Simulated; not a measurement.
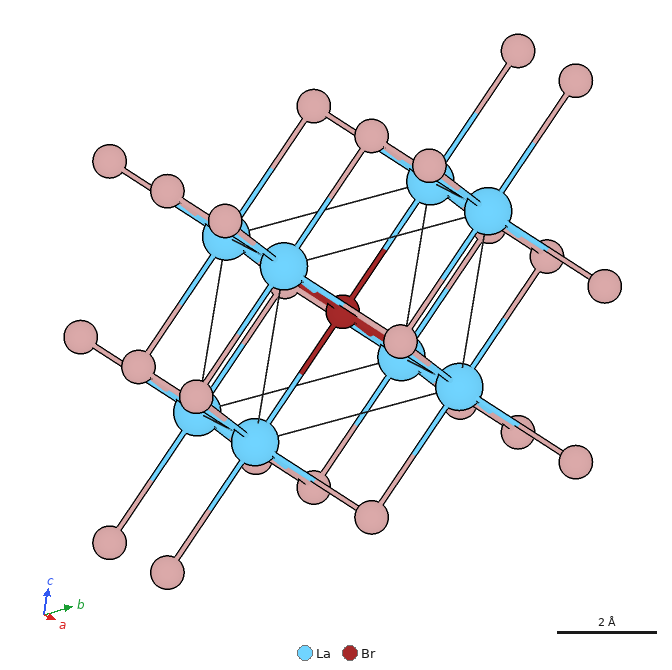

The crystal in a ball-and-stick representation, seen slightly off an axis. Thin lines show the simulation cell, with boundary atoms drawn in all their periodic places. Outside the box, the atoms bonded to those within are drawn, in fainter colours.

```
CELL_PARAMETERS angstrom
0.00000 3.17752 3.17752
3.17752 0.00000 3.17752
3.17752 3.17752 0.00000
ATOMIC_POSITIONS crystal
La 0.00000 0.00000 0.00000
Br 0.50000 0.50000 0.50000
```

Calculation details: DFT, PAW plane waves, PBE; 420 eV cutoff, k-grid 9×9×9, Gaussian smearing of 0.059 eV, no spin polarisation.

What net charge does each kind of atom have (Bader)?

La +1.17 e; Br -1.17 e.

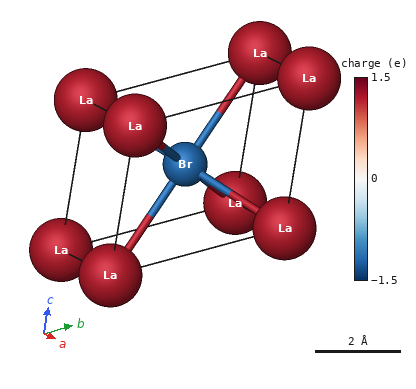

The atoms coloured by those charges.

The picture shows a generated cell, made by putting these elements into a known structure type (the compound may or may not exist in this form); the geometry isn't optimised. It was run through an electronic-structure code as a DFT input.

At this level of theory the cell isn't at rest (stretched, at -4 GPa), so its distances can differ from those at equilibrium, the more so the softer the solid.

The run behind this (2 atoms in its input) took 16 s (wall time) on one thread (processor not recorded). The program was a development build.
